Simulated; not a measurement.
System: CdI2-type MgI2, space group P-3m1, 3 atoms in the cell, relaxed with r2SCAN+rVV10; a = 4.157 Å, c = 6.873 Å (hexagonal axes). Starting point: PBE, built-in PAW set, no spin polarisation, no spin-orbit coupling, 6×6×2 k mesh, 420 eV cutoff, fixed occupations. Many-body step: G0W0 with empty bands 307, screening cutoff 120 eV and frequency treatment contour deformation.

In PBE the smallest gap over these k points is 3.54 eV, with direct gaps of 3.69 eV at Γ, 4.10 eV at M and 4.24 eV at L.

Question: What does G0W0 give?

Answer: Over the k points that were corrected, the smallest gap goes from 3.54 eV in PBE (Γ to L) to 5.20 eV in G0W0 (Γ to L), a change of +1.66 eV (+47 %). Counted from the valence top, the lowest empty level moves by +1.65 eV at Γ, +1.64 eV at M and +1.66 eV at L; over the 12 points that were corrected the shifts run from +1.64 to +1.81 eV: a spread of 0.17 eV on a mean of 1.71 eV, so one scissor shift describes this level well. Only two empty levels a point were corrected, so a higher one could drop under them. The top filled level also moves against the valence top, by −0.10 eV at K. The quasiparticle weight (renormalisation factor) lies between 0.78 and 0.82 for the top filled and first empty levels.

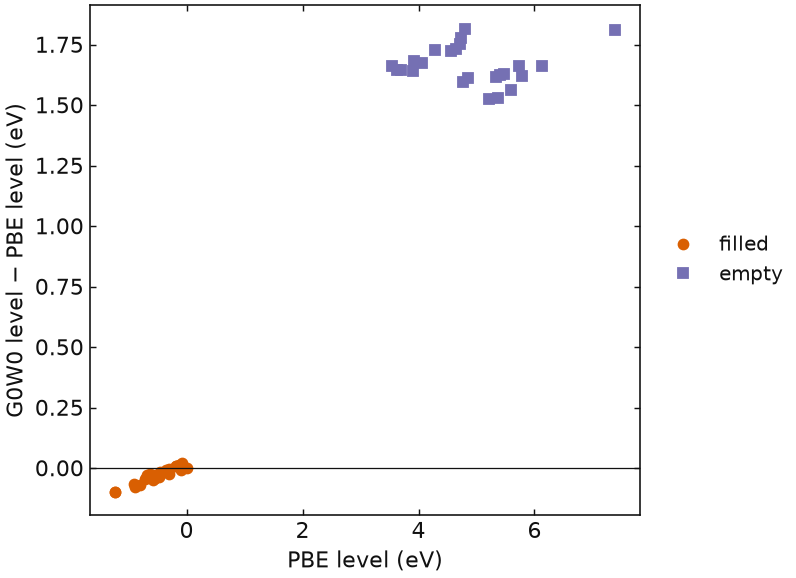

Change of each level from PBE to G0W0 against its PBE energy, both sets counted from their own valence top.

```csv
k point,PBE direct gap (eV),G0W0 direct gap (eV)
Γ,3.69,5.34
M,4.10,5.76
L,4.24,5.95
```

The k mesh is coarse (spacing up to 0.46 Å⁻¹), so the values aren't converged. Spin-orbit coupling is left out, which matters for I. Bands, cutoffs and mesh are finite, so these values aren't at the basis limit.

Cost: the run behind this (3 atoms in its input) took 5.2 min (wall time) on 2 threads of Arm Neoverse V1, with a peak memory of 0.73 GiB. The command was `dft run input.yaml --threads 2 --pin off --max-ram 2211MiB --backend cpu --events-out ev --progress --plain --runs-dir out`. The host was shared with other jobs. The program was a development build.
